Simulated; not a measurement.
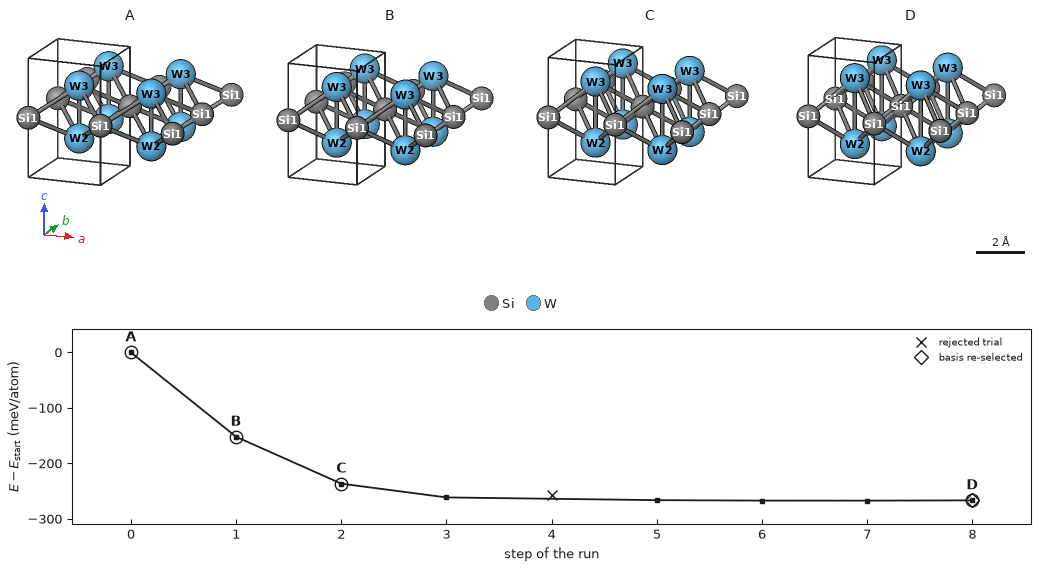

Frames of a relaxation of solid SiW2 (a generated structure, set up in P4/mmm) (coarse preliminary run), marked on the history of the run. Style: ball-and-stick. Shown: the cell of the calculation, repeated 2 × 2 × 1 with one cell outlined, slightly off an axis.

All numbers below come from DFT PBE, scalar-relativistic, plane waves, PAW.

The input:
```yaml
crystal:
  lattice:
    - [3.31415438, 0.0, 0.0]
    - [0.0, 3.31415438, 0.0]
    - [0.0, 0.0, 5.26183926]
  atoms:
    - { symbol: Si, position: [0.0, 0.0, 0.5] }
    - { symbol: W, position: [0.5, 0.5, 0.27862365] }
    - { symbol: W, position: [0.5, 0.5, 0.72137635] }
basis:
  ecutwfc: 420
kpoints:
  mp_grid: { grid: [6, 6, 4] }
hamiltonian:
  xc: pbe
scf:
  occupations: { method: gaussian, width: 0.1 }
  lower_state_search: "off"
output:
  forces: true
  stress: true
  eigenvalues: true
relax:
  adjacent_minimum: "off"
  f_tol: 0.04
  max_steps: 70
  cell: { stress_tol: 0.4 }
```

Launched with:
```bash
dft run input.yaml --threads 1 --pin off --max-ram 2560MiB --backend cpu --events-out ev --progress --plain --runs-dir out
```

Question: Describe the path.

Answer: The largest moves relative to the cell, 0.26 Å, are those of W2 and W3. W3 goes along +c. Si stays in place. Cell: a = b 3.314 → 3.030 Å (−8.6 %), c 5.262 → 5.388 Å (+2.4 %). Volume −14.4 %. Near-neighbour distances that change, for instance: W2–W3 2.330 → 2.907 Å, W2–W3 (another image) 2.932 → 2.481 Å, W2–W2 3.314 → 3.030 Å, Si1–W2 2.617 → 2.589 Å. Among the angles between lasting bonds that change: Si1–W3–Si1 127.1° → 111.7°, Si1–W3–W2 63.6° → 55.8°, Si1–W3–Si1 78.6° → 71.6°. The space group stays P4/mmm (No. 123). The energy falls by 267 meV per atom in 6 accepted moves (8 points after the start). Largest force component: 1.7 eV/Å at the start, 0.0088 eV/Å at the end. The pressure goes from −6.82 to −0.03 GPa. The line search rejected the trial step at point 4 of the run, counted from 0. The SCF was repeated once at an unchanged geometry on a basis and grid sized afresh for the cell, which shifted the energy by 0.5 meV per atom at most. Cost: 11 s on 1 thread of Intel(R) Xeon(R) 6975P-C (Granite Rapids), on a shared host, peak memory 0.39 GiB. Energy changes below include the shifts from bases selected anew. From step 0 to 1: W atoms move most (0.11 Å), volume −13.4 %, energy −152 meV per atom. From step 1 to 2: W atoms move most (0.06 Å), volume −0.1 %, energy −84.5 meV per atom. From step 2 to 8: W atoms move most (0.08 Å), volume −1.1 %, energy −30.1 meV per atom.

```json
{"step": "0", "E − E(0), meV/atom": "0.00", "largest force component, eV/Å": "1.7479", "pressure, GPa": "-6.82", "volume, Å³/atom": "19.265", "note": ""}
{"step": "1", "E − E(0), meV/atom": "-151.96", "largest force component, eV/Å": "1.4425", "pressure, GPa": "8.20", "volume, Å³/atom": "16.691", "note": ""}
{"step": "2", "E − E(0), meV/atom": "-236.44", "largest force component, eV/Å": "0.7694", "pressure, GPa": "1.51", "volume, Å³/atom": "16.667", "note": ""}
{"step": "3", "E − E(0), meV/atom": "-261.25", "largest force component, eV/Å": "0.3497", "pressure, GPa": "3.46", "volume, Å³/atom": "16.320", "note": ""}
{"step": "4", "E − E(0), meV/atom": "-257.34", "largest force component, eV/Å": "0.8707", "pressure, GPa": "1.21", "volume, Å³/atom": "16.365", "note": "rejected"}
{"step": "5", "E − E(0), meV/atom": "-266.17", "largest force component, eV/Å": "0.0888", "pressure, GPa": "0.75", "volume, Å³/atom": "16.478", "note": ""}
{"step": "6", "E − E(0), meV/atom": "-266.99", "largest force component, eV/Å": "0.0047", "pressure, GPa": "0.20", "volume, Å³/atom": "16.482", "note": ""}
{"step": "7", "E − E(0), meV/atom": "-267.02", "largest force component, eV/Å": "0.0088", "pressure, GPa": "-0.01", "volume, Å³/atom": "16.492", "note": ""}
{"step": "8", "E − E(0), meV/atom": "-266.56", "largest force component, eV/Å": "0.0088", "pressure, GPa": "-0.03", "volume, Å³/atom": "16.492", "note": "same geometry, new basis"}
```
